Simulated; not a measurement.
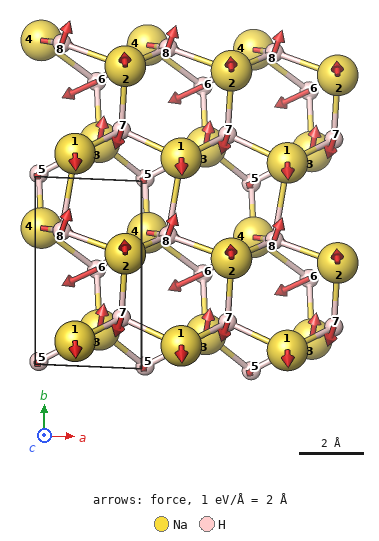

Starting geometry of a crystal of NaH (a generated structure, set up in P1) (coarse preliminary run) with the computed forces as red arrows. The picture is a ball-and-stick view of the cell of the calculation, repeated 3 × 2 × 1 with one cell outlined, seen along the c axis.

Method: DFT PBE, scalar-relativistic, plane waves, PAW. Settings: plane-wave cutoff 420 eV; k-point mesh 4 × 2 × 4; occupations gaussian; smearing width 0.1 eV; no spin polarisation; cell and atoms relaxed; force threshold 0.025 eV/Å; at most 60 steps.

Q: What follows when this structure is relaxed?

A: It isn't relaxed: the largest force vector, on H6, is 0.65 eV/Å. The final displacements have little in common with the starting forces (cosine between the two patterns 0.02). After 14 accepted moves (18 points after the start) the energy has fallen by 0.576 eV per cell of the calculation. Largest force component: 0.51 eV/Å at the start, 0.015 eV/Å at the end. Pressure: 1.08 GPa at the start and −0.05 GPa at the end. The line search rejected the trial steps at points 10, 12 of the run, counted from 0. The SCF was repeated twice at an unchanged geometry on a basis and grid sized afresh for the cell, which shifted the energy by 39.4 meV per cell of the calculation at most. The atom that moves furthest relative to the cell is Na1 (0.83 Å roughly along [−3 −1 0]). By element the largest moves are Na 0.83 Å, H 0.75 Å. Cell: a 3.446 → 3.809 Å (+10.5 %), b 5.981 → 6.613 Å (+10.6 %), c 6.544 → 5.556 Å (−15.1 %), α 100.8° → 89.8°, β 105.0° → 89.7°, γ 89.6° → 90.3°. Volume +9.4 %. Near-neighbour distances that change, for instance: Na1–H5 2.925 → 2.299 Å, Na3–Na4 3.211 → 3.827 Å, Na2–Na4 2.949 → 3.557 Å, Na1–Na2 3.247 → 3.803 Å. New near contacts form: Na1–H5 (2.93 → 2.30 Å). Bond angles that change, for instance: H5–Na4–H8 131.0° → 101.9°, Na2–H8–Na4 128.0° → 102.3°, Na3–H5–Na4 92.8° → 116.3°. The space group, which depends on the tolerance, stays P1 (No. 1).

Time and hardware: the PBE cell relaxation behind this (8 atoms in its input) took 2 min on one thread of Intel Xeon at 2.7 GHz, with a peak memory of 0.38 GiB. The command was `dft run input.yaml --threads 1 --pin off --max-ram 2560MiB --backend cpu --events-out ev --progress --plain --runs-dir out`. The host was shared, so the time is rough. The program was a development build.
